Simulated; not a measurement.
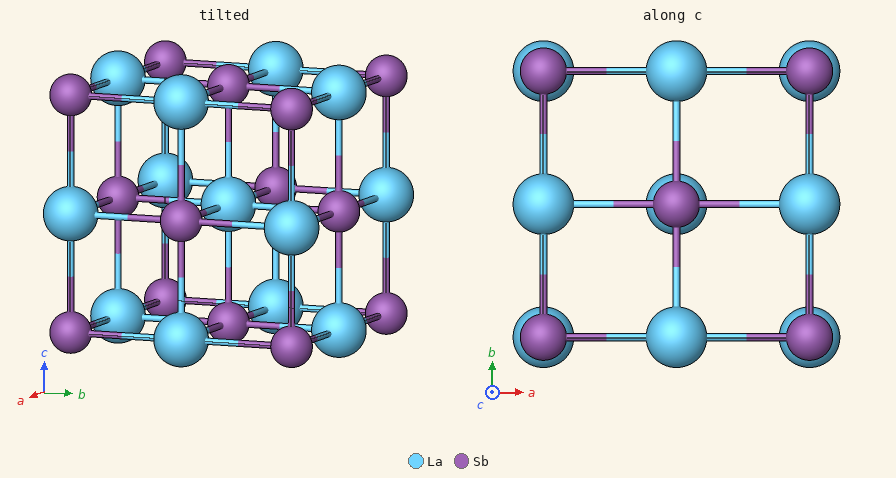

Drawn in the ball-and-stick manner and seen slightly off an axis and along the c axis. The outline marks the conventional unit cell.

LaSb, rock salt (NaCl type), space group Fm-3m (No. 225), a = 6.549 Å, b = 6.549 Å, c = 6.549 Å, α = 90.00°, β = 90.00°, γ = 90.00°. Origin of the cell: a structure type known for this compound. Earlier steps of the study may have refined or changed the cell and positions. A calculation with the program used it as input.

This one geometry was computed with an electronic-structure code (DFT, plane waves, PAW) at five levels of theory: PBE, LDA, r2SCAN, PBE with spin-orbit coupling and PBEsol.

> Which level gives the highest pressure at this volume, and what does that say about its equilibrium volume?

Highest: PBE (0.0 GPa), r2SCAN (0.4 GPa) and PBE with spin-orbit coupling (-0.1 GPa), which points to the largest equilibrium volume. Lowest, with the smallest volume: LDA (-3.6 GPa). Levels within 0.5 GPa of each other can't be told apart.

> How does the band gap change with the level of theory?

All levels give a metal.

> Collect the results in a table.

| level | cutoff (eV) | k-mesh of the run's cell | gap (eV) | pressure (GPa) |
| --- | --- | --- | --- | --- |
| PBE | 420 | 10×10×10 | metal | 0.0 |
| LDA | 420 | 10×10×10 | metal | -3.6 |
| r2SCAN | 500 | 10×10×10 | metal | 0.4 |
| PBE with spin-orbit coupling | 420 | 10×10×10 | metal | -0.1 |
| PBEsol | 420 | 10×10×10 | metal | -2.3 |

Gaps are taken on the k-mesh, the band path or extra points of each run.

Wall time of the runs with 2 atoms in the input: PBEsol single point, 4.6 s; LDA single point, 4.7 s; r2SCAN single point, 11 s; PBE single point, 20 s; PBE single point with spin-orbit coupling, 33 s. They ran on 2 threads of Arm Neoverse N1. Launch command: `dft run input.yaml --threads 2 --pin off --max-ram 3072MiB --backend cpu --events-out ev --progress --plain --runs-dir out`. This isn't a like-for-like benchmark. The hosts were shared with other jobs. The program was a development build.
